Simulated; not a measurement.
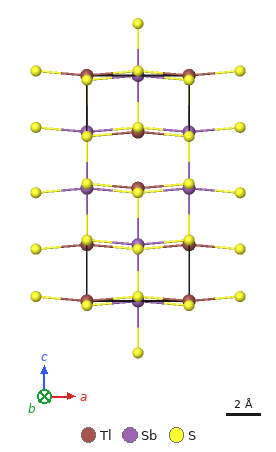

Starting structure of solid TlSbS2 (built on the LiScO2-141 type type). Style: ball-and-stick. Shown: the conventional cell (2 times the calculation's cell), along the b axis. Lengths and directions refer to the drawn axes.

Theory: DFT, PBEsol, plane waves, PAW.

Input file:
```yaml
crystal:
  lattice:
    - [-3.02469291, 3.02469291, 6.67993207]
    - [3.02469291, -3.02469291, 6.67993207]
    - [3.02469291, 3.02469291, -6.67993207]
  atoms:
    - { symbol: Tl, position: [0.0, 0.0, 0.0] }
    - { symbol: Tl, position: [0.75, 0.25, 0.5] }
    - { symbol: Sb, position: [0.25, 0.75, 0.5] }
    - { symbol: Sb, position: [0.5, 0.5, 0.0] }
    - { symbol: S, position: [0.26997976, 0.26997976, 0.0] }
    - { symbol: S, position: [0.01997976, 0.51997976, 0.5] }
    - { symbol: S, position: [0.73002024, 0.73002024, 0.0] }
    - { symbol: S, position: [0.48002024, 0.98002024, 0.5] }
kpoints:
  mp_grid: { grid: [6, 6, 6] }
hamiltonian:
  xc: pbesol
scf:
  occupations: { method: fermi_dirac, width: 0.03 }
relax:
  f_tol: 0.01
  cell: {}
  max_steps: 120
```

Launched with:
```bash
dft run input.yaml --threads 4 --pin off --max-ram 4608MiB --backend cpu --events-out ev --progress --plain --runs-dir out
```

> What does the optimiser find from here?

The largest moves relative to the cell, 0.042 Å, are those of S5, S6, S7 and S8. S7 goes along +c. Tl and Sb stay in place. Cell: a = b 6.049 → 5.742 Å (−5.1 %), c 13.360 → 11.647 Å (−12.8 %). Volume −21.4 %. Near-neighbour distances that change, for instance: Tl1–S5 3.607 → 3.102 Å, Sb3–S6 3.073 → 2.721 Å, Tl1–S6 3.036 → 2.877 Å, Sb3–S5 3.036 → 2.877 Å. Among the angles between lasting bonds that change: S6–Sb4–S6 169.9° → 172.4°, Tl1–S6–Tl1 169.9° → 172.4°, Sb4–S6–Sb4 169.9° → 172.4°. The space group stays I4_1/amd (No. 141). Over 5 accepted moves (6 points after the start) the energy falls by 222 meV per atom. The largest force component goes from 0.58 to 0.00097 eV/Å. The pressure goes from −7.97 to −0.02 GPa. The SCF was repeated once at an unchanged geometry on a basis and grid sized afresh for the cell, which shifted the energy by 0.7 meV per atom at most.

The structure at the end:

```
Tl Sb S
1.0
    -2.87106    2.87106    5.82365
     2.87106   -2.87106    5.82365
     2.87106    2.87106   -5.82365
Tl Sb S
2 2 4
Direct
  0.00000 0.00000 0.00000
  0.75000 0.25000 0.50000
  0.25000 0.75000 0.50000
  0.50000 0.50000 0.00000
  0.26636 0.26636 0.00000
  0.01636 0.51636 0.50000
  0.73364 0.73364 0.00000
  0.48364 0.98364 0.50000
```

The end point in the same view:

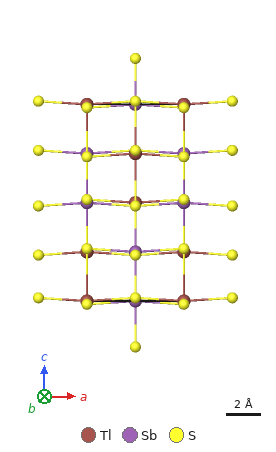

The PBEsol relaxation behind this (8 atoms in its input) took 37 s of wall time on 4 threads of Arm Neoverse V1, with a peak memory of 0.85 GiB. The host was shared, so the time is rough. The program was a development build.
